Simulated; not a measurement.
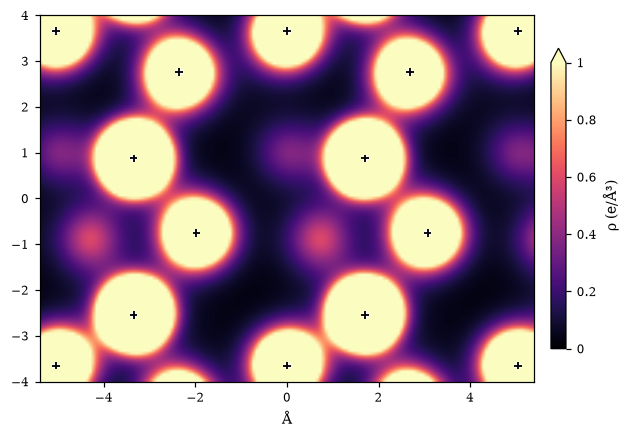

The valence electron density on a plane through atoms (crosses mark nuclei in the plane).

These are results of DFT PBEsol, scalar-relativistic, plane waves, PAW, not measurements.

Candidates:
A. W, a = 3.15 Å, b = 3.15 Å, c = 3.15 Å, α = 90.00°, β = 90.00°, γ = 90.00°. Space group Im-3m; a generated structure, not necessarily the stable one.
B. ZrO2, a = 5.26 Å, b = 5.05 Å, c = 5.07 Å, α = 90.00°, β = 90.00°, γ = 90.00°. Space group Pca2₁; a generated structure, not necessarily the stable one.
C. InAg3, a = 4.14 Å, b = 4.14 Å, c = 4.14 Å, α = 90.00°, β = 90.00°, γ = 90.00°. Space group Pm-3m; a generated structure, not necessarily the stable one.

### Which candidate gave the map?

Candidate B: ZrO2 on the (101) plane of the conventional cell, which holds Zr and O. Zr–O (2.03 Å): ρ at the midpoint is about 0.8 e/Å³. Zr–O (2.13 Å): ρ at the midpoint is about 0.63 e/Å³.

Timing: 3 timed runs behind this (PBEsol cell relaxation) needed 16 to 56 s of wall time each, on 2 to 4 threads of Intel Xeon 6975P-C (Granite Rapids) or Intel Xeon Platinum 8259CL (Skylake/Cascade Lake). The hosts were shared, and the program was a development build.
